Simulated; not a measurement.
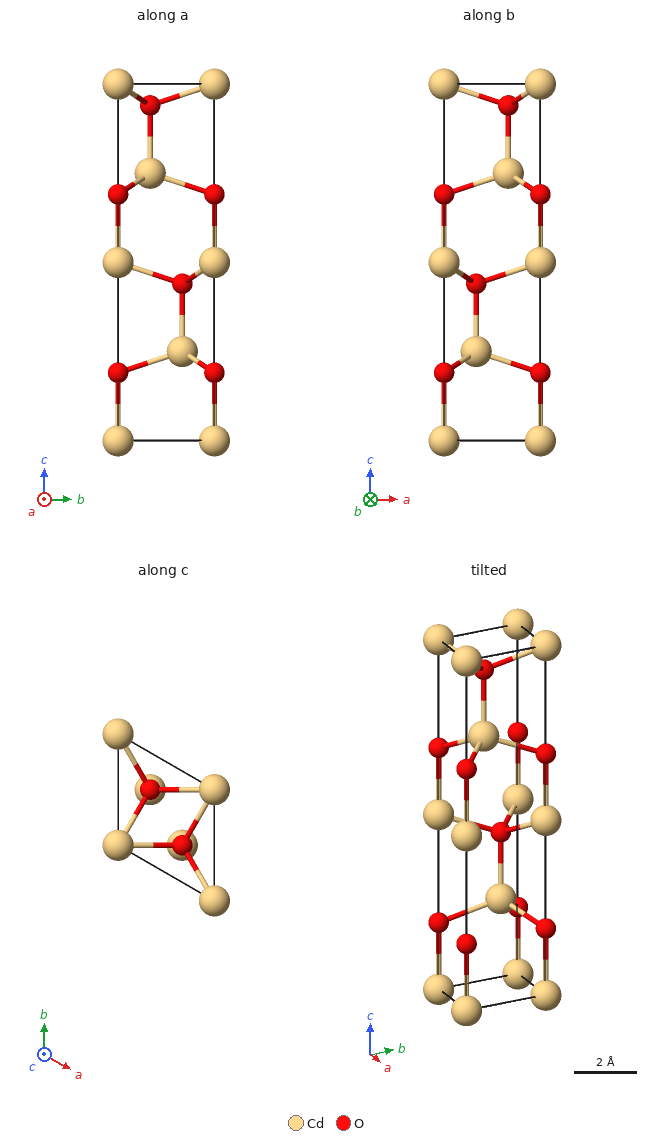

A ball-and-stick picture of a crystal structure, seen along the a axis, along the b axis, along the c axis and slightly off an axis. The conventional unit cell is drawn as a box.

Lattice parameters: a = 3.608 Å, b = 3.608 Å, c = 11.569 Å, α = 90.00°, β = 90.00°, γ = 120.00°.

Q: Express the structure as a table of Wyckoff sites, with free fractional coordinates to two decimals.

A: Space group P6_3mc (No. 186).
```tsv
atom	site	x	y	z
Cd	2a	0.00	0.00	0.00
Cd	2b	0.3333	0.6667	0.25
O	2a	0.00	0.00	0.19
O	2b	0.3333	0.6667	0.44
```

The initial geometry was a structure type filled with these elements by a generator (whether the compound takes this form wasn't checked). Earlier steps of the study may have refined or changed the cell and positions. An electronic-structure calculation with the program was run on it.

Timing: the HSE06 single point behind this (8 atoms in its input) needed 2.4 min (wall time) on one NVIDIA H100 GPU, with 2 threads of AMD EPYC 7R13 (Zen 3). The host was shared, and the program was a development build.
